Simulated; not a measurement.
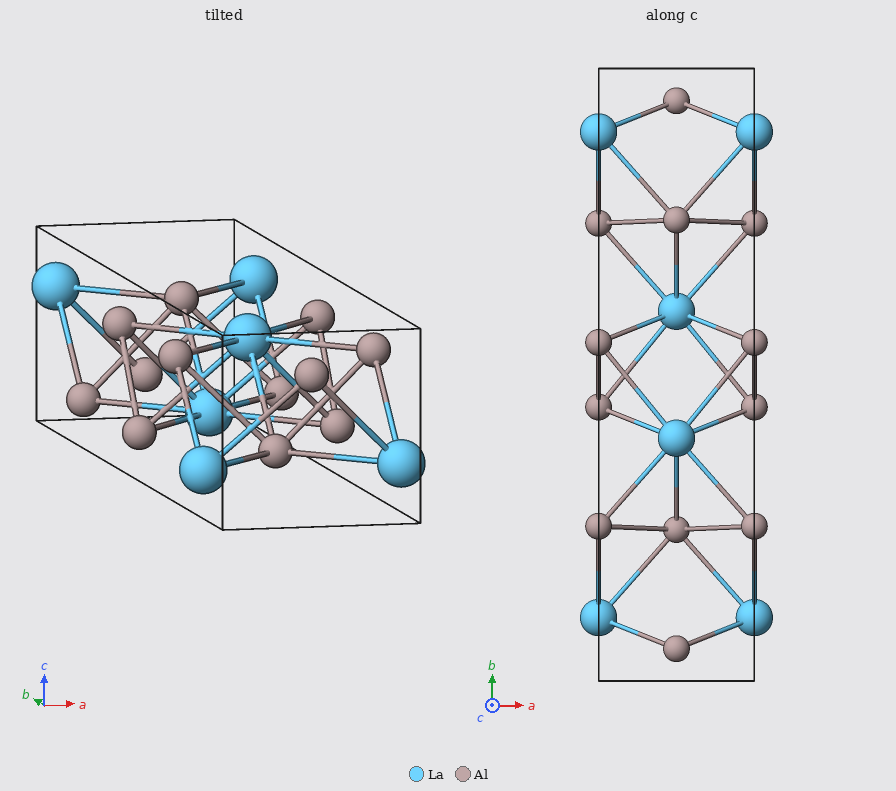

Crystal structure, ball-and-stick style, seen slightly off an axis and along the c axis. Thin lines show the conventional unit cell, with boundary atoms drawn in all their periodic places. Cell: a = 4.10 Å, b = 16.14 Å, c = 3.96 Å, α = 90.00°, β = 90.00°, γ = 90.00°.

The picture shows a generated cell, made by putting these elements into a known structure type (the compound may or may not exist in this form); the geometry isn't optimised. A calculation with the program used it as input.

### Explain the picture.

The material is LaAl2. The atoms follow space group Cmcm (No. 63); the Bravais lattice is base-centred orthorhombic. Counting shared atoms by their share gives 4 La, 8 Al, or 12 atoms. The coordination shell of La holds ten Al at about 3.0 to 3.3 Å. Al takes two kinds of site: 4c with four La and four Al (about 3.1 Å to La, 2.9 Å to Al); 4c with six La and two Al (about 3.0 to 3.3 Å to La, 2.6 Å to Al). The bonds build a three-dimensional framework.

Theory: DFT, PAW plane waves, PBE, spin-orbit. Numerical settings: a kinetic-energy cutoff of 420 eV, k-points about 0.32 Å⁻¹ apart, Fermi-Dirac smearing of 0.1 eV, no moments seeded, so the run stays non-magnetic, spinor wavefunctions.

### Is it a metal or an insulator at this level of theory?

A metal: bands cross the Fermi level.

### What are the atomic charges by Bader's partition?

La +0.63 e; Al -0.45 to -0.18 e.

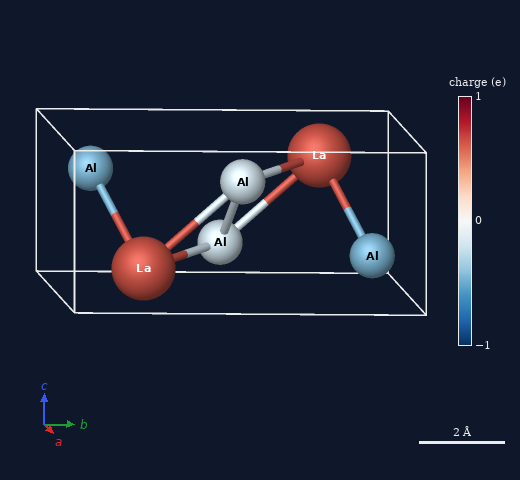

The atoms coloured by those charges. The run's cell of 6 atoms is drawn, so axes and origin can differ from the first picture.

### Is this an equilibrium geometry for the method given?

No. The largest force is 0.18 eV/Å, on Al. The pressure is 12.4 GPa, so the cell would expand.

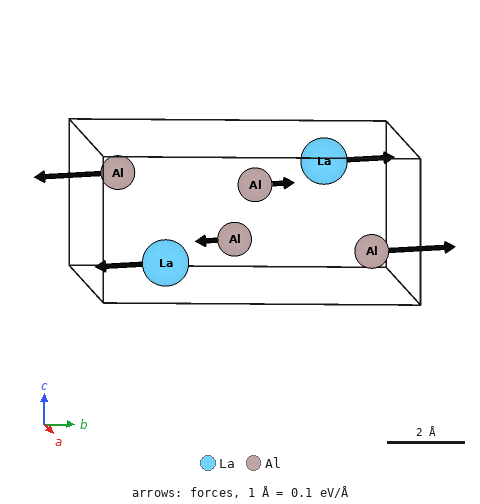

The forces as arrows. The run's cell of 6 atoms is drawn, so axes and origin can differ from the first picture.

Cost: the run behind this (6 atoms in its input) took 87 s of wall time on 2 threads (processor not recorded). The program was a development build.
